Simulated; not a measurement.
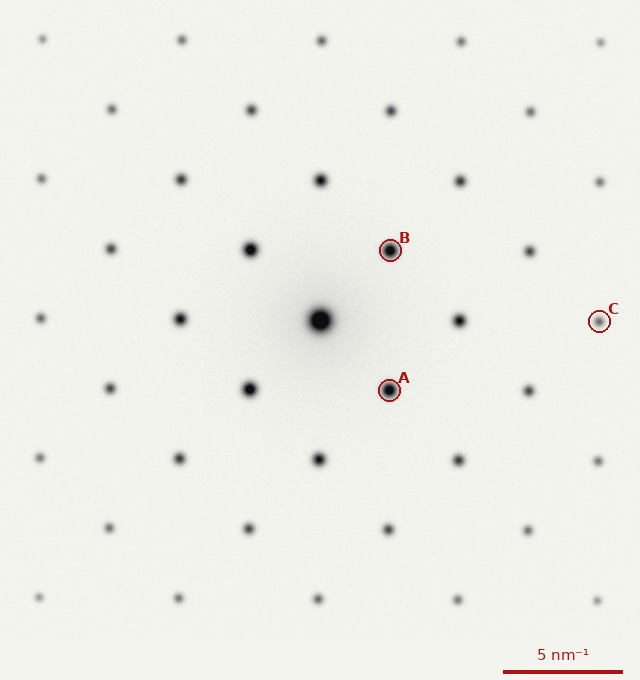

Simulated selected-area electron diffraction pattern (80 kV, kinematic approximation, thin crystal, B = 0.5 Å² for all atoms). The zone axis points towards the electron source and the pattern is seen from the source side.

Crystal: Ga, space group Im-3m (No. 229), a = 3.397 Å. Structure: the input geometry of an electronic-structure calculation (not necessarily at equilibrium); the starting structure was generated, so it need not be a known form of this composition.

```
atom  site  symmetry       x       y       z
  Ga    2a      m-3m  0.0000  0.0000  0.0000
```

Spot A is indexed -1 1 0 and spot B -1 -1 0.

> Index the other marked spot.

C = 2A + 2B = -4 0 0 (d = 0.849 Å).

> Give [uvw].

The cross product of A and B is parallel to [001]; every spot obeys hu + kv + lw = 0.

> What are the spacings of A and B and the angle between them?

d(A) = 2.402 Å, d(B) = 2.402 Å, and the angle is 90.0°.

Cost: the PBE single point behind this took 0.72 s of wall time on 2 threads (processor not recorded). The program was a development build.
